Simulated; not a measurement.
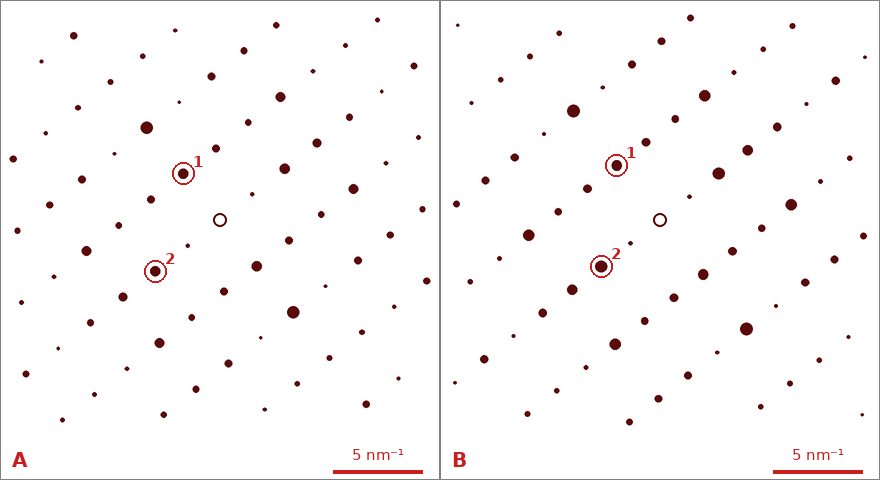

Kinematic electron diffraction patterns (120 kV, B = 0.5 Å², same scale) along [110] of the run's own cell, for the start and the end of one relaxation of Al2GaN3 with DFT PBE, scalar-relativistic, plane waves, PAW. k mesh 12×12×12. The start is a generated model structure, and the relaxation ends in the nearest stationary point of its symmetry, not necessarily the ground state. Spot 1 is 0 0 -1 and spot 2 is -2 2 0 in both.

Start structure:

```
CELL_PARAMETERS angstrom
4.94899 0.00000 0.00000
-2.47450 4.28595 0.00000
0.00000 0.00000 3.01353
ATOMIC_POSITIONS crystal
Al 0.33333 0.66667 0.00000
Al 0.66667 0.33333 0.00000
Ga 0.00000 0.00000 0.00000
N 0.50000 0.00000 0.50000
N 0.50000 0.50000 0.50000
N 0.00000 0.50000 0.50000
```

> Which pattern belongs to the start structure, and which to the relaxed one?

A is the start: its cell gives d(1) = 3.014 Å, d(2) = 2.143 Å and an angle of 90.0°. B is the relaxed structure, with d(1) = 2.544 Å (-15.6 %), d(2) = 2.368 Å (+10.5 %) and 90.0°.

> Name reflections whose intensity changes strongly on relaxation.

4 -4 0 goes from 10 to 22 % of the strongest spot; 3 -3 0 goes from 23 to 47 % of the strongest spot; 2 -2 0 goes from 52 to 96 % of the strongest spot.

> Summarise the relaxation behind the change.

The volume changed by +3.1 % to 10.99 Å³ an atom; the fractional coordinates hardly changed; the space group stayed P6/mmm (No. 191); the free energy fell by 240 meV an atom. Relaxed cell: a = 5.469 Å, b = 5.469 Å, c = 2.544 Å, α = 90.00°, β = 90.00°, γ = 120.00°.

Cost: the PBE cell relaxation behind this (6 atoms in its input) needed 8.8 min of wall time on one thread of Arm Neoverse N1, with a peak memory of 0.46 GiB. Launch command: `dft run input.yaml --threads 1 --pin off --max-ram 2560MiB --backend cpu --events-out ev --progress --plain --runs-dir out`. The host was shared, and the program was a development build.
